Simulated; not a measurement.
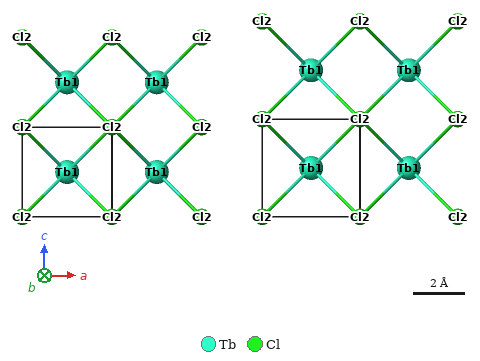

Two geometries of solid TbCl (a generated structure, set up in Pm-3m) (coarse preliminary run), drawn at one scale. One is the start of a relaxation, the other its converged end. Style: ball-and-stick. Shown: the cell of the calculation, repeated 2 × 1 × 2 with one cell outlined, along the b axis.

Theory: DFT PBE, scalar-relativistic, plane waves, PAW; 4f electrons in the core of a trivalent norm-conserving potential. Set-up: plane-wave cutoff 690 eV; k-point mesh 4 × 4 × 4; occupations gaussian; smearing width 0.1 eV; no spin polarisation; cell and atoms relaxed; force threshold 0.04 eV/Å; at most 70 steps.

Q: Which geometry has the lower energy?

A: The left one is the relaxed one. The energy falls by 124 meV per atom in 2 accepted moves (3 points after the start). All forces vanish by symmetry, so only the cell relaxes. Pressure: −5.88 GPa at the start and 0.04 GPa at the end. At 1 point the geometry stayed and the basis and grid were re-selected for the new cell (energy shift of 0.1 meV per atom at most each time). The atoms keep their places relative to the cell (all moves are under 0.005 Å). The volume changes by −22.7 %, with a = b = c 3.847 → 3.531 Å (−8.2 %). Near-neighbour distances that change, for instance: Tb1–Tb1 3.847 → 3.531 Å, Tb1–Cl2 3.332 → 3.058 Å. The space group stays Pm-3m (No. 221).

Limits of the set-up: the k-point mesh may be coarse for a cell with partly filled bands.

Cost: the PBE cell relaxation behind this (2 atoms in its input) took 8.8 s (wall time) on one thread of Intel Xeon at 2.5 GHz (Skylake/Cascade Lake), with a peak memory of 0.33 GiB. Launch command: `dft run input.yaml --threads 1 --pin off --max-ram 2560MiB --backend cpu --events-out ev --progress --plain --runs-dir out`. The host was shared, so the time is rough. The program was a development build.
